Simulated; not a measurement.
# Run report: Al$_{2}$Ga$_{3}$N$_{5}$, geometry relaxation (part 2 of 2)

Continued. System: Al$_{2}$Ga$_{3}$N$_{5}$ (R-3m, 10 atoms in the cell). Method: DFT PBE, scalar-relativistic, plane waves, PAW, no spin polarisation; cutoff 420 eV, 12×12×12 k-mesh, Gaussian smearing of 0.02 eV. The structure was made by a generator, so it may or may not be a known phase.

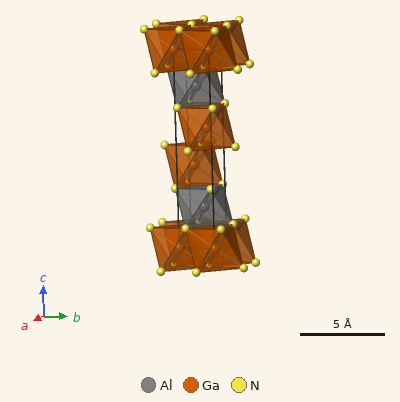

Figure 1. The geometry at step 3 of the log (polyhedral view of the reduced cell, seen slightly off an axis; polyhedra are completed across the faces of the cell).

Output, continued:
```
--- Stress (GPa, compression-positive) ---
        0.025773      -0.000000      -0.000000
       -0.000000       0.025773      -0.000000
       -0.000000      -0.000000       0.018568
  P = ⅓ Tr σ = 0.0234 GPa (0.234 kbar)
--- Band table (eV; the first three rows and the last of 189) ---
  k-point 0: bands = ["-5.0898", "-4.3603", "-4.3021", "-2.5644", "-2.5255", "-2.0513", "-2.0513", "-2.0258", "-2.0258", "-2.0234", "-2.0081", "-1.9795", "-1.9612", "-1.9612", "-1.8559", "-1.8559", "-1.8522", "-1.8522", "-1.7804", "-1.7804", "4.5897", "4.7412", "8.5159", "8.6243", "11.2293", "11.2293", "11.3245", "11.3245", "11.7473", "11.7655", "11.7655", "11.8833", "11.8833", "11.9421", "11.9421", "15.1044", "16.9656", "17.3321", "17.3518", "17.3731", "21.4580", "21.9359", "21.9359", "22.0541", "22.0541"]
  k-point 1: bands = ["-4.9696", "-4.2726", "-4.1880", "-2.6697", "-2.5701", "-2.0569", "-2.0489", "-2.0358", "-2.0100", "-1.9836", "-1.9764", "-1.9572", "-1.9463", "-1.9450", "-1.8642", "-1.8556", "-1.8505", "-1.7786", "-1.7186", "-1.6446", "4.6599", "4.8827", "8.3635", "8.6796", "10.6463", "10.8726", "11.0436", "11.1040", "11.1520", "11.2452", "11.5946", "11.6804", "11.7276", "11.8070", "12.0115", "15.6606", "17.2453", "17.7379", "17.8333", "17.8850", "20.4970", "21.0383", "22.0651", "22.1013", "22.1702"]
  k-point 2: bands = ["-4.6197", "-3.9936", "-3.9069", "-2.8047", "-2.6649", "-2.0454", "-2.0195", "-1.9979", "-1.9916", "-1.9695", "-1.9664", "-1.9541", "-1.9093", "-1.9015", "-1.8792", "-1.8616", "-1.8208", "-1.7753", "-1.4099", "-1.2067", "4.8934", "5.2473", "7.8766", "8.4861", "9.3145", "9.7669", "9.9402", "10.3698", "10.6257", "10.7239", "10.8842", "11.4263", "11.4851", "11.7301", "11.9864", "16.6000", "17.4644", "17.8670", "18.5431", "18.8361", "19.9548", "20.2054", "21.4314", "21.5831", "22.1633"]
  k-point 188: bands = ["-4.9217", "-4.8679", "-3.4901", "-3.4636", "-2.0872", "-2.0514", "-2.0514", "-2.0258", "-2.0258", "-2.0197", "-1.9988", "-1.9785", "-1.9611", "-1.9611", "-1.8558", "-1.8558", "-1.8523", "-1.8523", "-1.7804", "-1.7804", "3.9028", "6.3122", "6.5625", "10.5904", "10.6621", "11.2354", "11.2354", "11.3146", "11.3146", "11.8148", "11.8148", "11.8206", "11.8206", "11.9587", "11.9587", "15.7760", "16.1853", "17.1961", "17.5323", "17.5839", "21.2862", "21.6975", "21.6975", "22.5012", "22.5864"]
--- Relaxed structure (3 steps of the walk, 3 accepted, 1 SCFs on fresh bases) ---
  F+E_penalty+E_count = -14348.48294230 eV   max|allowed force component| = 2.159e-3 eV/Å   (the final SCF, on the basis selected at the relaxed cell)
  cell:  # Å, volume = 92.0293 Å³
    - [1.4813948935278143, 0.8552837405710967, 12.10580276720319]
    - [-1.4813948935278143, 0.8552837405710967, 12.10580276720319]
    - [1.813520098855895e-34, -1.7105674810921694, 12.105802767206724]
  atoms:
    - { symbol: Al, position: [0.39961086579351307, 0.39961086579351307, 0.399610865793513] }
    - { symbol: Al, position: [0.6003891342064869, 0.6003891342064869, 0.6003891342064869] }
    - { symbol: Ga, position: [-1.0453402478287646e-21, -1.0453402478287603e-21, -1.045340247862203e-21] }
    - { symbol: Ga, position: [0.7991951554498239, 0.7991951554498239, 0.7991951554498238] }
    - { symbol: Ga, position: [0.20080484455017605, 0.20080484455017605, 0.20080484455017605] }
    - { symbol: N, position: [0.2987022508617888, 0.2987022508617888, 0.2987022508617889] }
    - { symbol: N, position: [0.7012977491382111, 0.7012977491382111, 0.7012977491382111] }
    - { symbol: N, position: [0.09788082142114848, 0.09788082142114848, 0.09788082142114847] }
    - { symbol: N, position: [0.49999999999999994, 0.49999999999999994, 0.49999999999999994] }
    - { symbol: N, position: [0.9021191785788513, 0.9021191785788513, 0.9021191785788513] }
```

Trajectory as extended XYZ (Å, eV, eV/Å), 4 frames, from step=1 to step=4:
```
10
Lattice="1.4813 0.8552 12.1004 -1.4813 0.8552 12.1004 0.0000 -1.7105 12.1004" Properties=species:S:1:pos:R:3:forces:R:3 step=1 energy=-14348.48283 pressure_GPa=0.15
Al    0.0000    0.0000   14.5071    0.0000   0.0000  -0.0076
Al    0.0000    0.0000   21.7941    0.0000   0.0000   0.0076
Ga    0.0000    0.0000    0.0000    0.0000   0.0000   0.0000
Ga    0.0000    0.0000   29.0126    0.0000   0.0000  -0.0221
Ga    0.0000    0.0000    7.2886    0.0000   0.0000   0.0221
N     0.0000    0.0000   10.8424    0.0000   0.0000   0.0112
N     0.0000    0.0000   25.4587    0.0000   0.0000  -0.0112
N     0.0000    0.0000    3.5535    0.0000   0.0000   0.0128
N     0.0000    0.0000   18.1506    0.0000   0.0000   0.0000
N     0.0000    0.0000   32.7477    0.0000   0.0000  -0.0128
10
Lattice="1.4811 0.8551 12.1086 -1.4811 0.8551 12.1086 0.0000 -1.7102 12.1086" Properties=species:S:1:pos:R:3:forces:R:3 step=2 energy=-14348.48274 pressure_GPa=0.06
Al    0.0000    0.0000   14.5161    0.0000   0.0000  -0.0002
Al    0.0000    0.0000   21.8096    0.0000   0.0000   0.0002
Ga    0.0000    0.0000    0.0000    0.0000   0.0000   0.0000
Ga    0.0000    0.0000   29.0313    0.0000   0.0000  -0.0017
Ga    0.0000    0.0000    7.2944    0.0000   0.0000   0.0017
N     0.0000    0.0000   10.8505    0.0000   0.0000   0.0033
N     0.0000    0.0000   25.4752    0.0000   0.0000  -0.0033
N     0.0000    0.0000    3.5554    0.0000   0.0000   0.0051
N     0.0000    0.0000   18.1628    0.0000   0.0000   0.0000
N     0.0000    0.0000   32.7703    0.0000   0.0000  -0.0051
10
Lattice="1.4814 0.8553 12.1058 -1.4814 0.8553 12.1058 0.0000 -1.7106 12.1058" Properties=species:S:1:pos:R:3:forces:R:3 step=3 energy=-14348.48271 pressure_GPa=0.02
Al    0.0000    0.0000   14.5128    0.0000   0.0000   0.0003
Al    0.0000    0.0000   21.8046    0.0000   0.0000  -0.0003
Ga    0.0000    0.0000    0.0000    0.0000   0.0000   0.0000
Ga    0.0000    0.0000   29.0247    0.0000   0.0000  -0.0010
Ga    0.0000    0.0000    7.2927    0.0000   0.0000   0.0010
N     0.0000    0.0000   10.8481    0.0000   0.0000   0.0013
N     0.0000    0.0000   25.4693    0.0000   0.0000  -0.0013
N     0.0000    0.0000    3.5548    0.0000   0.0000   0.0022
N     0.0000    0.0000   18.1587    0.0000   0.0000   0.0000
N     0.0000    0.0000   32.7626    0.0000   0.0000  -0.0022
10
Lattice="1.4814 0.8553 12.1058 -1.4814 0.8553 12.1058 0.0000 -1.7106 12.1058" Properties=species:S:1:pos:R:3:forces:R:3 step=4 energy=-14348.48294 pressure_GPa=0.02
Al    0.0000    0.0000   14.5128    0.0000   0.0000   0.0003
Al    0.0000    0.0000   21.8046    0.0000   0.0000  -0.0003
Ga    0.0000    0.0000    0.0000    0.0000   0.0000   0.0000
Ga    0.0000    0.0000   29.0247    0.0000   0.0000  -0.0010
Ga    0.0000    0.0000    7.2927    0.0000   0.0000   0.0010
N     0.0000    0.0000   10.8481    0.0000   0.0000   0.0013
N     0.0000    0.0000   25.4693    0.0000   0.0000  -0.0013
N     0.0000    0.0000    3.5548    0.0000   0.0000   0.0022
N     0.0000    0.0000   18.1587    0.0000   0.0000   0.0000
N     0.0000    0.0000   32.7626    0.0000   0.0000  -0.0022
```

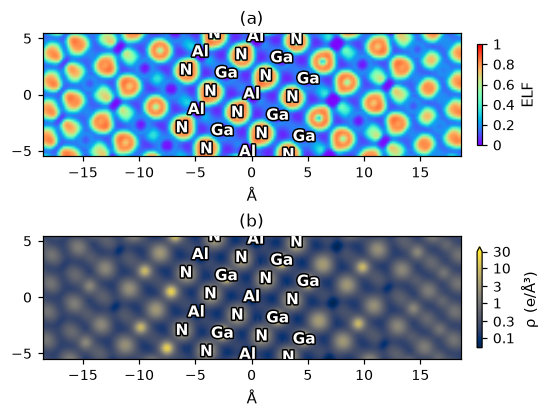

Figure 2. (a) ELF; (b) valence electron density on the (111) plane of the conventional cell. The section cuts through Al, Ga and N sites. Al–N (2.06 Å): ρ is about 0.49 e/Å³ halfway; the ELF is about 0.80 at the midpoint. Ga–N (2.12 Å): ρ is about 0.51 e/Å³ halfway; the ELF is about 0.35 at the midpoint. Away from the nuclei the density in this plane falls to 0.09 e/Å³ at its lowest. The plotted fields are those of the smooth pseudo-waves, so they aren't physical inside the PAW spheres.

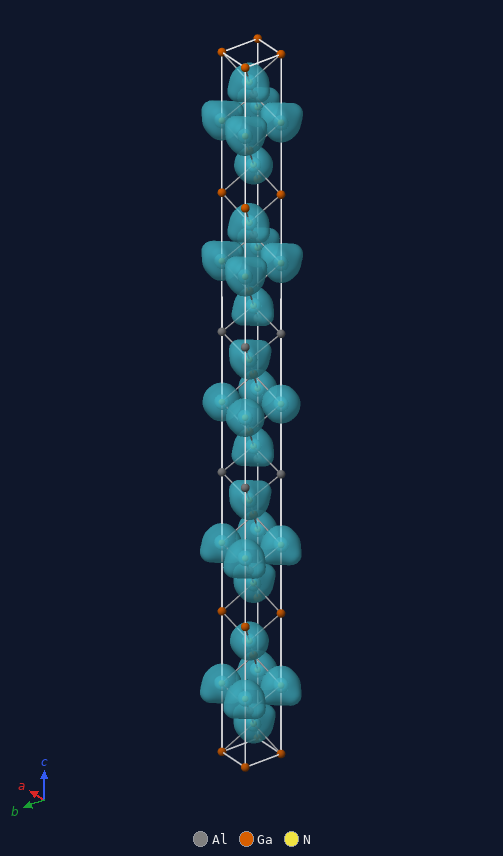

Figure 3. Isosurface of the electron localisation function at 0.6 (cyan), seen at an oblique angle. Core shells and regions of very low density are left out. Sticks mark near contacts. The outline is the cell set on symmetry axes. Along the contacts the grid gives the following. Al–N (2.06 Å): the ELF is about 0.80 at the midpoint. Ga–N (2.11 Å): the ELF is about 0.35 at the midpoint.

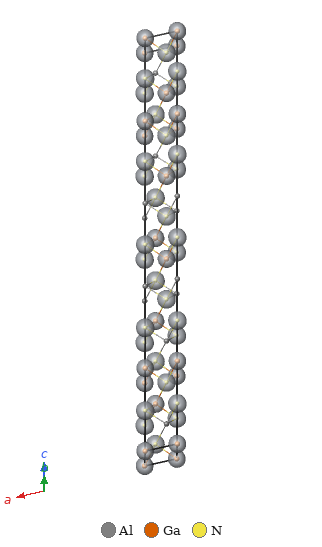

Figure 4. Isosurface of the valence electron density at 1 e/Å³ (grey), seen at an oblique angle. Sticks mark near contacts. The outline is the cell set on symmetry axes. At this value the density breaks into separate islands; it holds about 60 % of the electrons treated as valence (semicore included). It is pinched off along the Al–N (2.06 Å) and Ga–N (2.11 Å) contacts. On the grid the lowest density along these lines, outside the cores, is 0.39 e/Å³ (Al–N, 2.06 Å) and 0.51 e/Å³ (Ga–N, 2.11 Å).

This output came from the following input.

Input:
```yaml
crystal:
  lattice:
    - [1.4813112263, 0.8552354353, 12.1003906353]
    - [-1.4813112263, 0.8552354353, 12.1003906353]
    - [0.0, -1.7104708705, 12.1003906353]
  atoms:
    - { symbol: Al, position: [0.3996315263, 0.3996315263, 0.3996315263] }
    - { symbol: Al, position: [0.6003684737, 0.6003684737, 0.6003684737] }
    - { symbol: Ga, position: [0.0, 0.0, 0.0] }
    - { symbol: Ga, position: [0.7992182978, 0.7992182978, 0.7992182978] }
    - { symbol: Ga, position: [0.2007817022, 0.2007817022, 0.2007817022] }
    - { symbol: "N", position: [0.2986799673, 0.2986799673, 0.2986799673] }
    - { symbol: "N", position: [0.7013200327, 0.7013200327, 0.7013200327] }
    - { symbol: "N", position: [0.0978888312, 0.0978888312, 0.0978888312] }
    - { symbol: "N", position: [0.5, 0.5, 0.5] }
    - { symbol: "N", position: [0.9021111688, 0.9021111688, 0.9021111688] }
basis:
  ecutwfc: 420
kpoints:
  mp_grid: { grid: [12, 12, 12] }
hamiltonian:
  xc: pbe
scf:
  occupations: { method: gaussian, width: 0.02 }
output:
  forces: true
  stress: true
  eigenvalues: true
  write_density: true
  write_potential: true
  elf: true
  volumetric_format: npy
relax:
  adjacent_minimum: "off"
  f_tol: 0.01
  max_steps: 80
  cell: { stress_tol: 0.05 }
```

Launch command:
```bash
dft run input.yaml --threads 4 --pin off --max-ram 8192MiB --backend cpu --events-out ev --progress --plain --runs-dir out
```

Summary:

| quantity | value |
| --- | --- |
| outcome | converged |
| space group (tolerance 0.01 Å) | R-3m (166) |
| electrons treated | 70 |
| free energy | −14348.4829 eV |
| Fermi energy | 12.861 eV |
| gap on the k-point mesh | 1.70 eV |
| pressure | 0.02 GPa |
| final volume | 92.03 Å³ |
| largest force (length of the vector) at the end | 0.002 eV/Å |
| final cell | a = 12.226 Å, b = 12.226 Å, c = 12.226 Å, α = 13.92°, β = 13.92°, γ = 13.92° |
| hardware | 4 threads of Intel Xeon @ 2.50GHz (Skylake/Cascade Lake), 189 GiB of memory available, shared host |
| wall time | 1.9 min (CPU time 7.4 min) |
| peak memory | 0.91 GiB |
